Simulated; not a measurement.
**CuSe: density, localisation and related maps**

Input

```
crystal:
  lattice:
    - [4.0123538856, 0.0, 0.0]
    - [-2.0061769428, 3.4748003939, 0.0]
    - [0.0, 0.0, 5.4239851099]
  atoms:
    - { symbol: Cu, position: [0.0, 0.0, 0.75] }
    - { symbol: Cu, position: [0.0, 0.0, 0.25] }
    - { symbol: Se, position: [0.6666666667, 0.3333333333, 0.75] }
    - { symbol: Se, position: [0.3333333333, 0.6666666667, 0.25] }
basis:
  ecutwfc: 420
kpoints:
  mp_grid: { grid: [12, 12, 8] }
hamiltonian:
  xc: pbe
  dispersion: d3bj
scf:
  occupations: { method: gaussian, width: 0.1 }
output:
  forces: true
  stress: true
  eigenvalues: true
  write_density: true
  write_potential: true
  elf: true
  volumetric_format: npy
relax:
  adjacent_minimum: "off"
  f_tol: 0.01
  max_steps: 80
  cell: { stress_tol: 0.05 }
```

Launched as:

```sh
dft run input.yaml --threads 1 --pin off --max-ram 2560MiB --backend cpu --events-out ev --progress --plain --runs-dir out
```

Below, planes, directions and counts refer to the conventional cell (a = 4.02 Å, b = 4.02 Å, c = 5.37 Å, α = 90.00°, β = 90.00°, γ = 120.00°).

The fields are those of the run's last geometry, not of the input's.

Space group P6₃/mmc; a structure generated by program, which may or may not match a known phase; computed without spin polarisation.

Theory: DFT PBE+D3(BJ), scalar-relativistic, plane waves, PAW.

The density is the valence pseudo-density of a PAW calculation; it isn't the true density close to the nuclei.

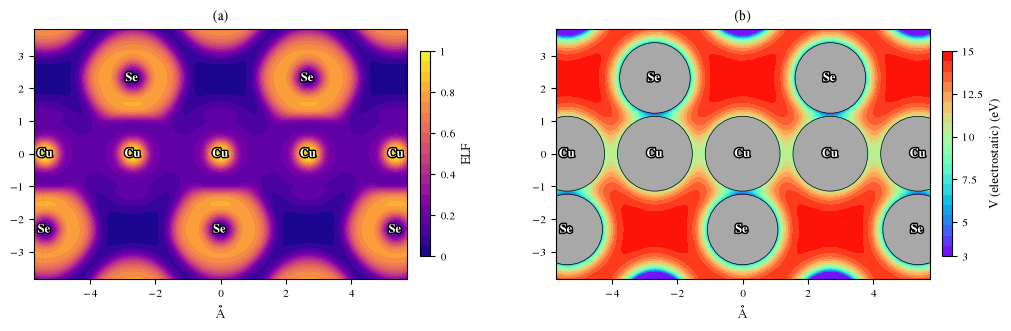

Figure 1. (a) ELF; (b) electrostatic potential (local pseudopotential plus Hartree) felt by an electron on the (110) plane of the conventional cell. Grey discs cover the atomic cores in the potential map.

### Describe what can be read from this map.

- The section cuts through Cu and Se sites.
- Cu–Se (2.32 Å): the ELF is about 0.50 at the midpoint.
- The features right at Cu lie inside the PAW spheres, where the map follows smoothed inner orbitals and isn't to be read closely.
- Outside the cores the potential energy rises away from the atoms and is highest about 2.3 Å from the nearest atoms; its zero is arbitrary.

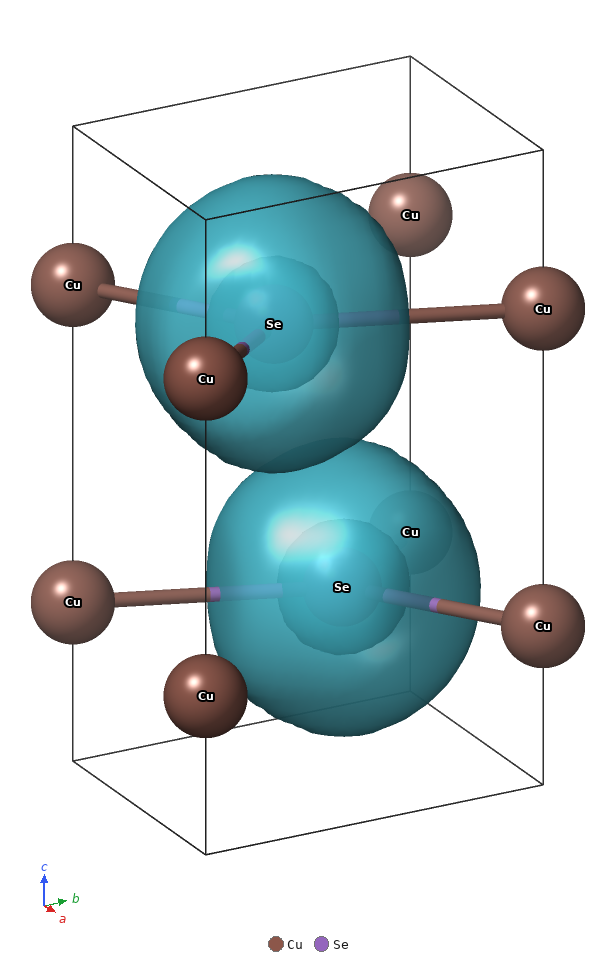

Figure 2. Isosurface of the electron localisation function at 0.65 (cyan), seen slightly off an axis. Core shells and regions of very low density are left out. Sticks mark near contacts.

### What do the ELF domains correspond to?

At this value the surface marks out two regions wrapped around Se (the valence shell of each), counted in one cell of 4 atoms. Any copies at cell faces, edges or corners count once.

### Does the calculation make it a metal, or give it a gap?

It has no gap at the Fermi level in this calculation; for some compounds with open d or f shells that is a failure of the functional, or of the magnetic order tried, and not a property.

Cost: the PBE+D3(BJ) cell relaxation behind this (4 atoms in its input) needed 2.9 min of wall time on one thread of Arm Neoverse N1, with a peak memory of 0.51 GiB. The host was shared, so the time is rough. The program was a development build.
